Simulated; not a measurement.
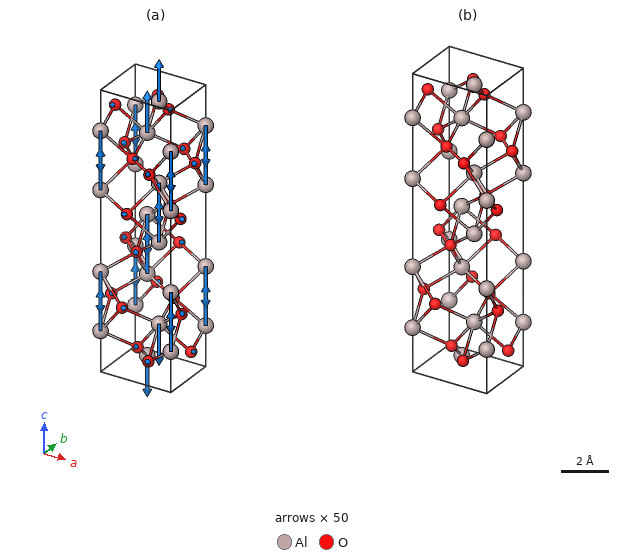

The structure of a crystal of Al₂O₃ (built on the corundum type) before (left) and after (right) a relaxation, at one scale. The blue arrows give the displacements (the part carried along by the change of the cell is left out), 50 times their true length.

A ball-and-stick model of the conventional cell (3 times the calculation's cell), seen slightly off an axis. Lengths and directions refer to the drawn axes.

Level of theory: DFT, PBE, plane waves, PAW. Set-up: plane-wave cutoff 420 eV; k-point mesh 6 × 6 × 6; occupations fermi dirac; smearing width 0.02 eV; no spin polarisation; cell and atoms relaxed; force threshold 0.005 eV/Å.

Summarise the run.

Answer. The energy falls by 191 meV per atom in 8 accepted moves (10 points after the start). Largest force component: 0.88 eV/Å at the start, 0.00044 eV/Å at the end. The pressure goes from 51.96 to 0.03 GPa. The SCF was repeated twice at an unchanged geometry on a basis and grid sized afresh for the cell, which shifted the energy by 16.5 meV per atom at most. The largest moves relative to the cell, 0.037 Å, are those of Al atoms. By element the largest moves are Al 0.037 Å, O 0.006 Å. The volume changes by +17.5 %, with a = b 4.562 → 4.809 Å (+5.4 %), c 12.408 → 13.124 Å (+5.8 %). Near-neighbour distances that change, for instance: Al–O 1.764 → 1.874 Å, Al–O 1.906 → 1.991 Å. The space group stays R-3c (No. 167). The run took 13 s on 4 threads of Arm Neoverse V1, on a shared host, peak memory 0.43 GiB.
